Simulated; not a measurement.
## What a change does: single-point calculation on InP

System: InP (P6₃mc, 4 atoms in the cell).
Method of the first run: DFT, PBEsol, plane waves, PAW, no spin polarisation.

The structure was built on a prototype by a generator. The geometry comes from this level: r2SCAN. Text and figures count atoms from 1; the logs count them from 0 in places.

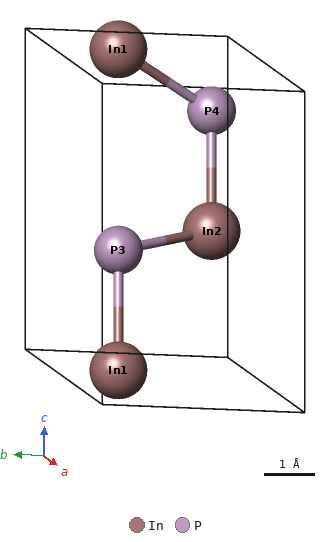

**Figure 1.** The structure as given in the input (ball-and-stick view of the cell of the calculation, seen at an oblique angle; atoms are numbered from 1 in the order of the input). Near neighbours in the crystal (not all of them lie inside the picture): In has 4 P at 2.56 Å; P has 4 In at 2.56 Å.

**Input, the first run**
```yaml
crystal:
  lattice:
    - [4.170258594, 0.0, 0.0]
    - [-2.085129297, 3.6115498827, 0.0]
    - [0.0, 0.0, 6.8448796729]
  atoms:
    - { symbol: In, position: [0.3333333333, 0.6666666667, 0.0002475794] }
    - { symbol: In, position: [0.6666666667, 0.3333333333, 0.5002475794] }
    - { symbol: P, position: [0.3333333333, 0.6666666667, 0.3747524206] }
    - { symbol: P, position: [0.6666666667, 0.3333333333, 0.8747524206] }
kpoints:
  mp_grid: { grid: [6, 6, 4] }
hamiltonian:
  xc: pbesol
scf:
  occupations: { method: fixed }
  n_extra_bands: 5
output:
  forces: true
  stress: true
  eigenvalues: true
```

Launched with:
```bash
dft run input.yaml --threads 4 --pin off --max-ram 3686MiB --backend cpu --events-out ev --progress --plain --runs-dir out
```

Hardware: 4 threads of Arm Neoverse N1, 54 GiB of memory available, shared host.

**Output, shortened to warnings, some set-up lines, iterations and results (the first run)**
```
Basis set: ecut = 420 eV, 1985 PW (Γ), exchange–correlation on 60×60×96 points (8 copies of the dense FFT grid, shifted against one another)
Symmetry: 12 space group operations
k-points: 21 of 144 (time reversal used)
Initial density: superposition of atomic densities (neutral atoms: chi_scale 0, normalization atom), corrected by the library's trained network
[...]
SCF iter   1: F=—  HF=-12531.714489 eV  |F-HF|=—  |Δ(HF+E_count)|=         —  Δρ=5.29e-3  dr2=4.85e-2  ethr=1.77e-3  ⟨swp⟩=5.4  Hψ=2129  notcnv=0  defer=59
SCF iter   2: F=—  HF=-12531.698186 eV  |F-HF|=—  |Δ(HF+E_count)|=   1.63e-2  Δρ=2.17e-3  dr2=7.58e-3  ethr=1.35e-4  ⟨swp⟩=2.3  Hψ=781  notcnv=0  defer=61
SCF iter   3: F=—  HF=-12531.696278 eV  |F-HF|=—  |Δ(HF+E_count)|=   1.91e-3  Δρ=5.13e-4  dr2=3.44e-4  ethr=2.11e-5  ⟨swp⟩=4.0  Hψ=977  notcnv=0  defer=61
SCF iter   4: F=—  HF=-12531.696367 eV  |F-HF|=—  |Δ(HF+E_count)|=   8.93e-5  Δρ=1.92e-4  dr2=7.34e-5  ethr=9.55e-7  ⟨swp⟩=3.0  Hψ=847  notcnv=0  defer=61
SCF iter   5: F=—  HF=-12531.696409 eV  |F-HF|=—  |Δ(HF+E_count)|=   4.24e-5  Δρ=4.60e-5  dr2=3.16e-6  ethr=2.04e-7  ⟨swp⟩=2.0  Hψ=624  notcnv=0  defer=59
SCF iter   6: F=—  HF=-12531.696414 eV  |F-HF|=—  |Δ(HF+E_count)|=   4.43e-6  Δρ=8.98e-6  dr2=1.22e-7  ethr=8.78e-9  ⟨swp⟩=2.0  Hψ=789  notcnv=0  defer=60
SCF iter   7: F=-12531.696414 eV  HF=-12531.696414 eV  |F-HF|=3.93e-9  |Δ(HF+E_count)|=   2.43e-7  Δρ=2.52e-6  dr2=7.27e-9  ethr=2.78e-10  ⟨swp⟩=12.7  Hψ=2921  notcnv=0
SCF 1 converged in 7 iterations: F = -12531.696414 eV  dr2 = 7.27e-9
SCF converged after 7 iterations
Free energy (F): -12531.696414 eV
Harris-Foulkes:  -12531.696414 eV  (|F-HF|=3.93e-9)
Internal energy: -12531.696414 eV  (E = F + TS)
E sigma→0 (E₀):  -12531.696414 eV
Fermi energy:    6.644312 eV
--- Per-component energies (eV) ---
  E_band       = -116.503747
  E_kinetic    = 625.896309
  E_local      = -2831.728117  (includes V_loc(G=0)·N_el)
  E_nonlocal   = 805.464645
  E_hartree    = 1113.568736
  E_xc         = -547.607256
  E_vxc        = -319.534205  (∫ρ·V_xc dr)
  E_paw        = -9278.164047  (= ΣΔE_a)
  E_vpaw       = -623.736735  (= ΣTr[D̂ρ^β])
  E_aug_tail   = 0.000057  (compensation charges beyond the density's cutoff)
  E_ewald      = -2419.690738
  E_core_change = 0.563997  (= ΣΔE_core)
  E_smearing   = -0.000000  (= −TS)
  E_closure    = -0.000000  (closes the sum)
  Σ components = -12531.696414   (vs F -12531.696414, Δ=0.00e0)
--- Forces (eV/Å), atoms counted from 1 ---
  atom   1  In     0.00000000    -0.00000000    -0.00538496
  atom   2  In    -0.00000000     0.00000000    -0.00538496
  atom   3  P      0.00000000    -0.00000000     0.00538454
  atom   4  P     -0.00000000     0.00000000     0.00538454
  max |Σ_I F_I| component: 8.42e-7 eV/Å
--- Stress (GPa, compression-positive) ---
       -0.976013       0.000000       0.000000
        0.000000      -0.976013       0.000000
        0.000000       0.000000      -1.045730
  P = ⅓ Tr σ = -0.9993 GPa (-9.993 kbar)
```

The second run used a changed input.

**The two runs side by side**

| quantity | the first run | the second run |
| --- | --- | --- |
| outcome | converged | converged |
| free energy per atom (eV) | −3132.9241 | −3132.8674 |
| gap on the mesh (eV) | 0.55 | 0.57 |
| pressure (GPa) | −1.00 | −0.94 |
| largest force (eV/Å) | 0.005 | 0.005 |
| SCF iterations | 7 | 7 |
| irreducible k-points | 21 | 21 |
| plane waves at Γ | 1985 | 1213 |
| wall time (shared host) | 2.8 s | 1.9 s |

Which change of the input explains these differences?

The change (lines with − go, lines with + come):
```diff
+basis:
+  ecutwfc: 300
```

The free energy of the second run is 56.7 meV per atom higher, which measures how much it depends on this numerical setting. More plane waves can only lower the energy of a fixed Hamiltonian, so the higher cutoff gives the lower value. The number of SCF iterations is the same. The plane waves at Γ go from 1985 to 1213.

**Output, shortened to warnings, some set-up lines, iterations and results (the second run)**
```
Warning: basis.ecutwfc = 300 eV is below the records' recommended 420 eV, and the density's cutoff is lower with it unless basis.ecutrho_ratio is high enough to keep the records' density cutoff: compare with a run at a higher cutoff
Basis set: ecut = 300 eV, 1213 PW (Γ), exchange–correlation on 48×48×80 points (8 copies of the dense FFT grid, shifted against one another)
Symmetry: 12 space group operations
k-points: 21 of 144 (time reversal used)
Initial density: superposition of atomic densities (neutral atoms: chi_scale 0, normalization atom), corrected by the library's trained network
[...]
SCF iter   1: F=—  HF=-12531.493443 eV  |F-HF|=—  |Δ(HF+E_count)|=         —  Δρ=6.57e-3  dr2=5.55e-2  ethr=1.77e-3  ⟨swp⟩=5.1  Hψ=2017  notcnv=0  defer=58
SCF iter   2: F=—  HF=-12531.471664 eV  |F-HF|=—  |Δ(HF+E_count)|=   2.18e-2  Δρ=2.72e-3  dr2=8.64e-3  ethr=1.54e-4  ⟨swp⟩=2.6  Hψ=794  notcnv=0  defer=61
SCF iter   3: F=—  HF=-12531.469367 eV  |F-HF|=—  |Δ(HF+E_count)|=   2.30e-3  Δρ=5.99e-4  dr2=3.98e-4  ethr=2.40e-5  ⟨swp⟩=3.0  Hψ=922  notcnv=0  defer=61
SCF iter   4: F=—  HF=-12531.469428 eV  |F-HF|=—  |Δ(HF+E_count)|=   6.14e-5  Δρ=2.33e-4  dr2=9.63e-5  ethr=1.11e-6  ⟨swp⟩=2.2  Hψ=801  notcnv=0  defer=60
SCF iter   5: F=—  HF=-12531.469545 eV  |F-HF|=—  |Δ(HF+E_count)|=   1.17e-4  Δρ=7.54e-5  dr2=8.11e-6  ethr=2.67e-7  ⟨swp⟩=2.0  Hψ=617  notcnv=0  defer=58
SCF iter   6: F=—  HF=-12531.469550 eV  |F-HF|=—  |Δ(HF+E_count)|=   5.15e-6  Δρ=1.91e-5  dr2=3.96e-7  ethr=2.25e-8  ⟨swp⟩=3.0  Hψ=893  notcnv=0  defer=58
SCF iter   7: F=-12531.469550 eV  HF=-12531.469550 eV  |F-HF|=1.18e-9  |Δ(HF+E_count)|=   2.85e-7  Δρ=3.96e-6  dr2=1.36e-8  ethr=2.78e-10  ⟨swp⟩=11.9  Hψ=2998  notcnv=0
SCF 1 converged in 7 iterations: F = -12531.469550 eV  dr2 = 1.36e-8
SCF converged after 7 iterations
Free energy (F): -12531.469550 eV
Harris-Foulkes:  -12531.469550 eV  (|F-HF|=1.18e-9)
Internal energy: -12531.469550 eV  (E = F + TS)
E sigma→0 (E₀):  -12531.469550 eV
Fermi energy:    6.644440 eV
--- Per-component energies (eV) ---
  E_band       = -117.083705
  E_kinetic    = 628.380931
  E_local      = -2831.108294  (includes V_loc(G=0)·N_el)
  E_nonlocal   = 802.927181
  E_hartree    = 1113.030827
  E_xc         = -548.102745
  E_vxc        = -320.071770  (∫ρ·V_xc dr)
  E_paw        = -9277.470930  (= ΣΔE_a)
  E_vpaw       = -623.268285  (= ΣTr[D̂ρ^β])
  E_aug_tail   = 0.000221  (compensation charges beyond the density's cutoff)
  E_ewald      = -2419.690738
  E_core_change = 0.563997  (= ΣΔE_core)
  E_smearing   = -0.000000  (= −TS)
  E_closure    = 0.000000  (closes the sum)
  Σ components = -12531.469550   (vs F -12531.469550, Δ=0.00e0)
--- Forces (eV/Å), atoms counted from 1 ---
  atom   1  In    -0.00000000    -0.00000000    -0.00466907
  atom   2  In     0.00000000     0.00000000    -0.00466907
  atom   3  P     -0.00000000    -0.00000000     0.00467060
  atom   4  P      0.00000000     0.00000000     0.00467060
  max |Σ_I F_I| component: 3.06e-6 eV/Å
--- Stress (GPa, compression-positive) ---
       -0.924166       0.000000       0.000000
        0.000000      -0.924166       0.000000
        0.000000       0.000000      -0.980531
  P = ⅓ Tr σ = -0.9430 GPa (-9.430 kbar)
```

For the second run: Warnings: the cutoff is below the recommended one.
